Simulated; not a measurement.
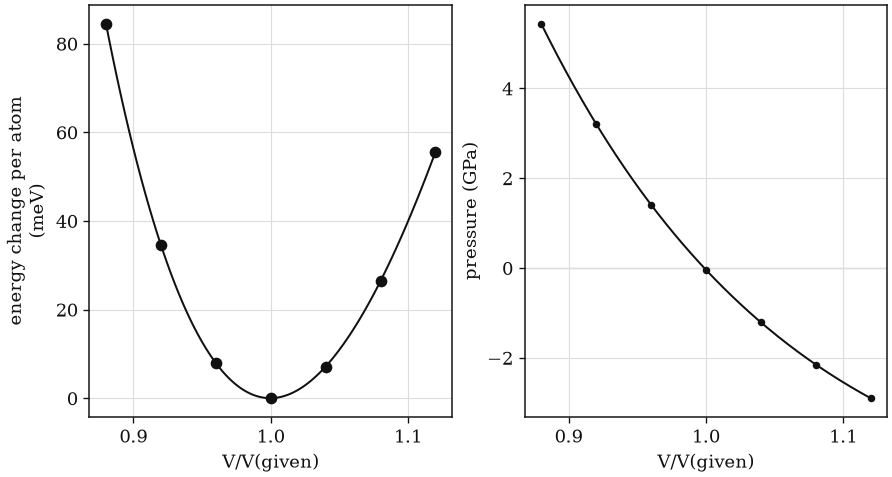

Plotted: energy change per atom and pressure against V/V(given) for Bi, space group Fd-3m (No. 227).

The given structure:
```cif
data_structure
_symmetry_space_group_name_H-M 'P 1'
_symmetry_Int_Tables_number 1
_cell_length_a 5.0710
_cell_length_b 5.0710
_cell_length_c 5.0710
_cell_angle_alpha 60.000
_cell_angle_beta 60.000
_cell_angle_gamma 60.000
_cell_volume 92.21
loop_
_atom_site_label
_atom_site_type_symbol
_atom_site_fract_x
_atom_site_fract_y
_atom_site_fract_z
_atom_site_occupancy
Bi1 Bi 0.12500 0.12500 0.12500 1
Bi2 Bi 0.87500 0.87500 0.87500 1
```

Calculation: plane-wave DFT, scalar-relativistic PAW made under PBE with cores redone for the functional, no dispersion; the given relaxed cell is scaled uniformly, energy at zero smearing counts from the unscaled cell, pressure at the given Fermi-Dirac smearing is positive in compression. Level: PBEsol, no spin polarisation.

- wave cutoff: 420 eV
- smearing width: 0.1 eV
- k mesh: 9×9×9

V(given) is 46.10 Å³/atom.

How stiff is the solid, and where is its volume at rest?

A third-order Birch–Murnaghan fit gives V0 = 46.09 Å³/atom, B0 = 32.7 GPa and B′ = 4.4.

What does the pressure do across the range?

It falls from 5.44 GPa at V/V(given) 0.88 to −2.90 GPa at 1.12, and changes sign near 1.00.

The computed values:

```
V/V(given)  energy change per atom (meV)  pressure (GPa)
      0.88                         84.50            5.44
      0.92                         34.61            3.21
      0.96                          7.95            1.41
      1.00                          0.00           -0.04
      1.04                          7.15           -1.21
      1.08                         26.47           -2.15
      1.12                         55.58           -2.90
```

Time and hardware: 7 timed runs behind this (PBEsol equation of state; inputs of 2 atoms) took 1.7 to 2.7 s of wall time each (median 2.2 s), on 2 threads of Arm Neoverse V1. The hosts were shared, so the times are rough. The program was a development build.
